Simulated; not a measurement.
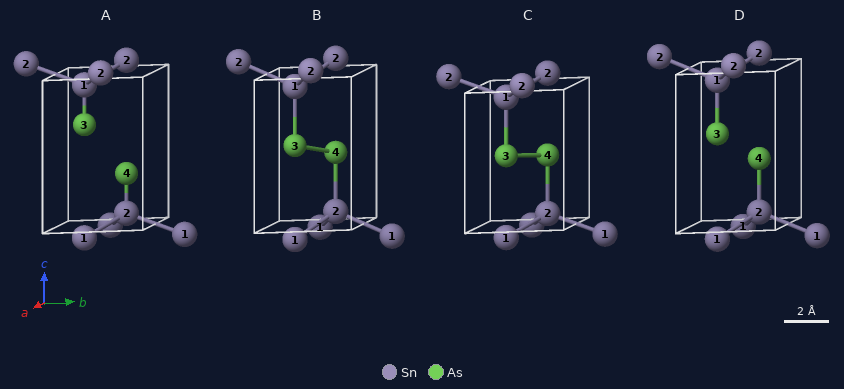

4 geometries from one relaxation of a crystal of SnAs (a generated structure, set up in P-3m1) (coarse preliminary run), in shuffled order. A ball-and-stick model of the cell of the calculation, seen slightly off an axis.

Theory: DFT PBE, scalar-relativistic, plane waves, PAW. (plane-wave cutoff 420 eV; k-point mesh 6 × 6 × 4; occupations gaussian; smearing width 0.1 eV; no spin polarisation; cell and atoms relaxed; force threshold 0.04 eV/Å; at most 70 steps)

**Order the frames from highest to lowest energy.**

A, D, B, C. They are steps 0, 3, 5, 10, at +15.009 eV per cell of the calculation, +1.638 eV per cell of the calculation, +0.202 eV per cell of the calculation relative to the last. The largest moves relative to the cell, 1.04 Å, are those of As3 and As4. As3 goes along −c. Largest moves by element: As 1.04 Å, Sn 0.03 Å. The volume changes by −10.8 %, with a = b 4.760 → 4.693 Å (−1.4 %), c 7.059 → 6.474 Å (−8.3 %). Near-neighbour distances that change, for instance: As3–As4 3.716 → 2.718 Å, Sn1–As3 1.836 → 2.700 Å, Sn1–Sn2 2.888 → 2.844 Å. New near contacts form: As3–As4 (3.72 → 2.72 Å). The space group stays P-3m1 (No. 164). The energy falls by 15.009 eV per cell of the calculation in 9 accepted moves (10 points after the start). The largest force component goes from 27 to 0.0098 eV/Å. Pressure: 40.53 GPa at the start and −0.07 GPa at the end. At 1 point the geometry stayed and the basis and grid were re-selected for the new cell (energy shift of 1.6 meV per cell of the calculation at most each time).

The PBE cell relaxation behind this (4 atoms in its input) took 24 s (wall time) on one thread of AMD EPYC 9B45 (Zen 5), with a peak memory of 0.47 GiB. The command was `dft run input.yaml --threads 1 --pin off --max-ram 2560MiB --backend cpu --events-out ev --progress --plain --runs-dir out`. The host was shared, so the time is rough. The program was a development build.
